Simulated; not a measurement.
## Density-of-states calculation, with input and output: LaCoO₃ (part 1 of 2)

The run: density-of-states calculation of LaCoO₃ (Pm-3m, 5 atoms in the cell). Method and program: DFT PBE+U, spin-orbit coupling, plane waves, PAW, Ueff = 3.3 eV on Co d.

Figures and captions count atoms from 1; the log counts them from 0 in places.

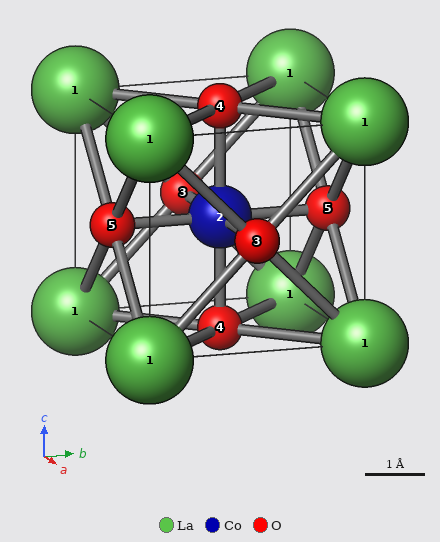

Figure 1. The structure as given in the input (ball-and-stick view of the cell of the calculation, seen slightly off an axis; atoms are numbered from 1 in the order of the input).

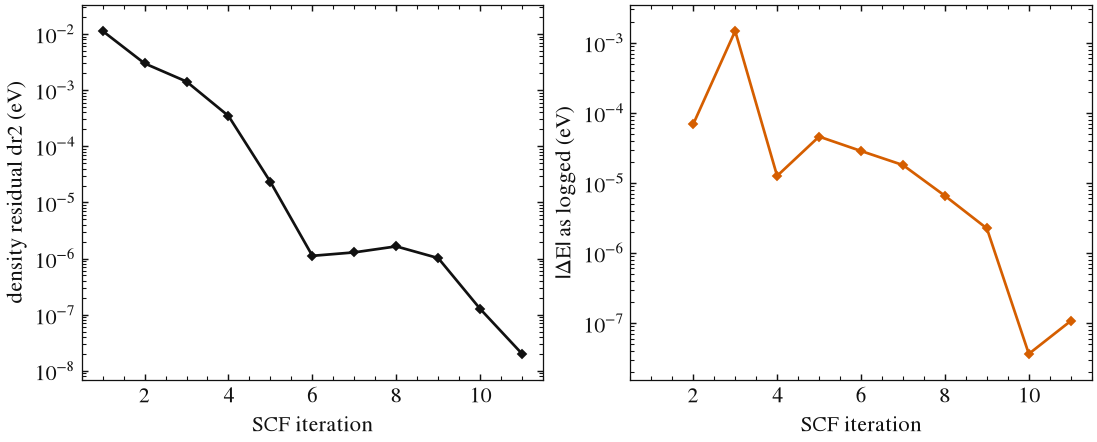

Figure 2. Convergence of the self-consistent field: density residual dr2 and size of the energy change against the SCF iteration. The residual falls almost steadily, with no more than small rises.

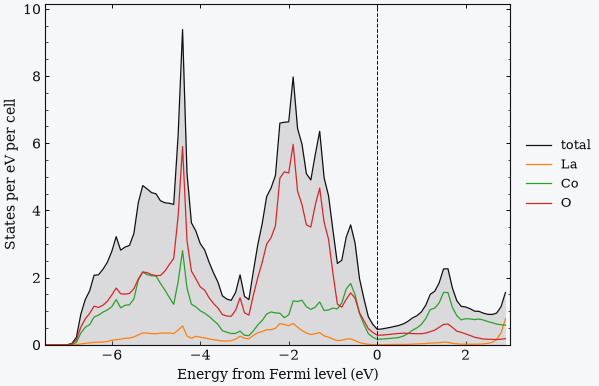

Figure 3. Density of states (projected on Löwdin-orthogonalised atomic shells), with energies from the Fermi level. There are states at the Fermi level: a metal at this level of theory.

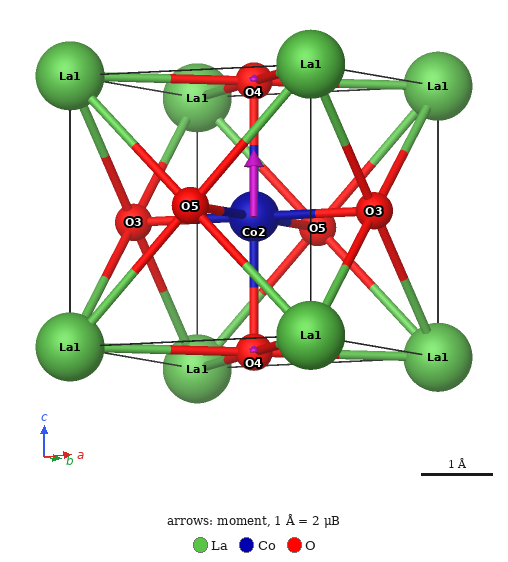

Figure 4. Magnetic moments of the sites as pink arrows (ball-and-stick view of the cell of the calculation, seen at an oblique angle; atoms are numbered from 1 in the order of the input); small moments hardly show. Site moments: Co2 (1.92 μB); O4 (0.20 μB); O3, O5 (0.12 μB). They are counted near the atoms and needn't add up to the moment of the cell.

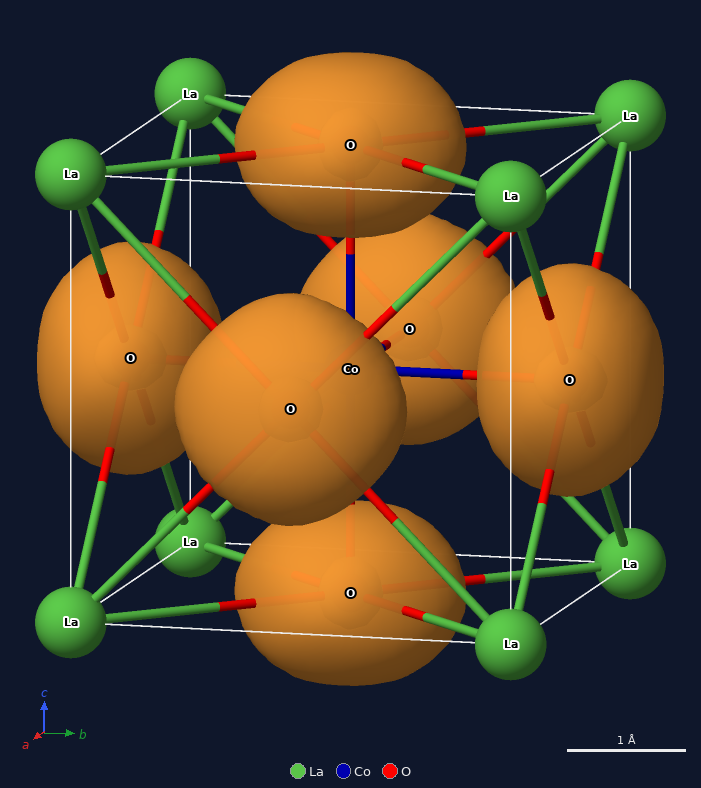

Figure 5. Isosurface of the ELF at 0.6 (orange), seen slightly off an axis. Only the valence region is drawn (cores and ρ < 0.01 e/Å³ removed). Sticks mark near contacts. The outline is the calculation cell. Along the contacts the grid gives the following. Co–O (1.94 Å): the ELF is about 0.20 at the midpoint (a polar contact without a shared pair, in a metal). La–O (2.74 Å): the ELF is about 0.10 at the midpoint; no shared pair; the contact is polar. The fields are those of the smooth PAW valence density.

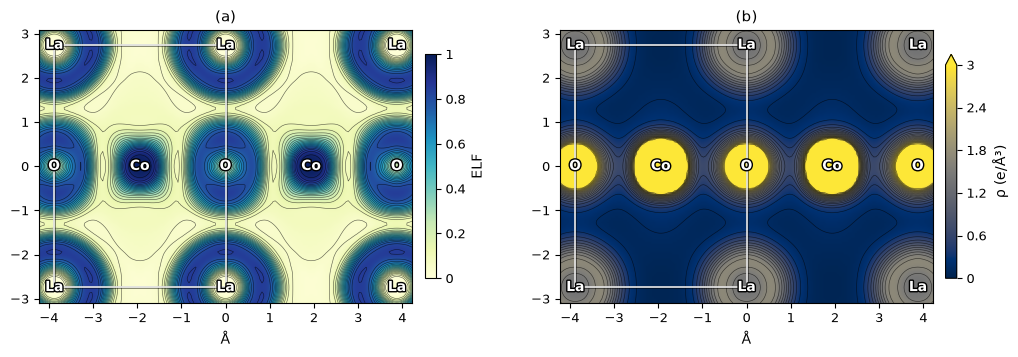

Figure 6. (a) ELF; (b) valence charge density (pseudo) on the (101̄) plane of the calculation cell. Co–O (1.94 Å): ρ is about 0.67 e/Å³ halfway; the ELF is about 0.20 at the midpoint (a polar contact without a shared pair, in a metal). La–O (2.74 Å): the density is about 0.23 e/Å³ at the midpoint; the ELF is about 0.10 at the midpoint (no shared pair; the contact is polar). Away from the nuclei the density in this plane falls to 0.05 e/Å³ at its lowest. The strong features right at La and Co lie inside the PAW spheres (semicore, d or f shells) and say nothing about bonding.

These pictures come from the run below.

**Input file**
```yaml
crystal:
  lattice:
    - [3.8776909706, 0.0, 0.0]
    - [0.0, 3.8776909706, 0.0]
    - [0.0, 0.0, 3.8776909706]
  atoms:
    - { symbol: La, position: [0.0, 0.0, 0.0] }
    - { symbol: Co, position: [0.5, 0.5, 0.5], spin: 4.0, spin_axis: [0.0, 0.0, 1.0] }
    - { symbol: O, position: [0.0, 0.5, 0.5] }
    - { symbol: O, position: [0.5, 0.5, 0.0] }
    - { symbol: O, position: [0.5, 0.0, 0.5] }
basis:
  ecutwfc: 420
  ecutrho_ratio: 4
kpoints:
  mp_grid: { grid: [6, 6, 6] }
hamiltonian:
  xc: pbe
  hubbard: { sites: [{ species: Co, l: d, u_eff: 3.3 }] }
scf:
  occupations: { method: gaussian, width: 0.05 }
  lower_state_search: "off"
output:
  forces: true
  stress: true
  eigenvalues: true
  populations: true
  hubbard: { sites: [{ species: La, l: f }, { species: Co, l: d }] }
  dos: { projected: true, de: 0.02 }
  write_density: true
  write_potential: true
  elf: true
  volumetric_format: npy
magnetization:
  noncollinear: true
  spin_orbit: true
checkpoint:
  read: start.run
  write: ck
  compress: false
  write_wavefunctions: false
  write_every: 100000
```

Launch command:
```bash
dft run input.yaml --threads 4 --pin off --max-ram 8192MiB --backend cpu --events-out ev --progress --plain --runs-dir out
```

**The program's output**
```
Warning: output.stress: scf.convergence.dr2_threshold = 1e-7 eV (the SCF's general default) is looser than the 5e-10 eV advised for a printed stress (1e-10 eV for each atom of the cell: 5). What an SCF threshold leaves in a stress goes as its square root, and in the free energy as the threshold itself, and one threshold admits the most on a small cell: of the crystals measured, under no hybrid functional and no lock of the moments, on runs that ended without the residual-converged pass, on stresses that held no estimate of that error, the worst erred by over 100 MPa in a component at 1e-7 eV an atom and by under 5 at 1e-10. Set scf.convergence.dr2_threshold to 5e-10 eV or tighter. The threshold is an SCF's pass mark: one that does not reach it within its budget of iterations ends unconverged, or closes short of it on a stop that the run arms, and scf.convergence.dr2_threshold's page says what that costs each kind of run
La: projections on atomic orbitals take those of the free atom [Kr 4d10] 4f0 5s2 5p6 5d1 6s2, of charge +0.00 (hamiltonian.pseudopotentials.projection_atoms); the dataset's partial waves leave at most 8.5e-6 of an orbital's norm unspanned inside its sphere
Co: projections on atomic orbitals take those of the free atom [Ne] 3s2 3p6 3d7 4s2, of charge +0.00 (hamiltonian.pseudopotentials.projection_atoms); the dataset's partial waves leave at most 1.4e-9 of an orbital's norm unspanned inside its sphere
O: projections on atomic orbitals take those of the free atom [He] 2s2 2p4, of charge +0.00 (hamiltonian.pseudopotentials.projection_atoms); the dataset's partial waves leave at most 1.5e-11 of an orbital's norm unspanned inside its sphere
Engine: dft, x86_64-unknown-linux-gnu
Pseudopotentials: kind: paw_fr
Pseudopotential: La, paw_fr, valence charge 11, recommended cutoff 420 eV (normal), La.paw#standard-fr
Pseudopotential: Co, paw_fr, valence charge 17, recommended cutoff 420 eV (normal), Co.paw#standard-fr
Pseudopotential: O, paw_fr, valence charge 6, recommended cutoff 420 eV (normal), O.paw#standard-fr
Functional definition: PBE
  parameter kappa = 0.804
  parameter beta = 0.06672455060314922
  exchange = pbe_x(kappa = kappa, mu = beta*pi^2/3)
  correlation = pbe_c(beta = beta)
Crystal: 5 atoms, lattice volume = 58.307 Å³
Basis set: ecut = 420 eV, 1141 PW (Γ), exchange–correlation on 54×54×54 points (8 copies of the dense FFT grid, shifted against one another)
Bands: 56, of which v1, the nominal top of the filled ones, is band 46 counted from 1 (45 counted from 0)
Symmetry: 8 space group operations + 8 with time reversal
Magnetic group: BNS 123.345 (UNI 1005), of the structure as read, at distance tolerance 3.9e-5 Å
k-points: 40 of 216 (time reversal used)
Projection manifold: j_resolved (fully-relativistic pseudo-atomic orbitals)
Non-local potential: La, projectors of the file, l = 0: 3, l = 1: 4, l = 2: 4, l = 3: 6
Non-local potential: Co, projectors of the file, l = 0: 3, l = 1: 4, l = 2: 6, l = 3: 2
Non-local potential: O, projectors of the file, l = 0: 2, l = 1: 4, l = 2: 2
PAW form: soft (Blöchl's): semilocal exchange-correlation on the pseudo side does not see the compensation charge
PAW one-centre angular grid: La, 590 points (default); XC on 64 Gauss nodes
PAW one-centre angular grid: Co, 590 points (default); XC on 64 Gauss nodes
PAW one-centre angular grid: O, 110 points (default); XC on 64 Gauss nodes
Initial density: read from a saved state, or passed on in memory by an earlier SCF of this step, an earlier step, the calling program or the single point that the run made first
Stability of the state it starts from, as read at its close in the noncollinear treatment: not read negative (Ritz values of 1 − χ₀K, real part plus size of imaginary part, from 0.13 to 0.13, by its mixing steps under the symmetry group of the SCF that read it)
Starting moments: Σ|m| = 4 μB on 1 of 5 sites; this step starts from the density that it was given
Initial wavefunctions: pseudopotential atomic-orbital guess
Functional: x = pbe(κ = 0.804, μ = 0.2195149727645171), c = pbe(β = 0.06672455060314922)
iter 1 solved again at ethr=2.50e-5 eV; its pass at ethr=3.10e-3 eV (dr2=1.15e-2 eV) is discarded
```

Cost: the PBE+U single point with spin-orbit coupling behind this (5 atoms in its input) took 11 s of wall time on 4 threads of Intel Xeon 6975P-C (Granite Rapids), with a peak memory of 1.1 GiB. The host was shared, so the time is rough. The program was a development build.
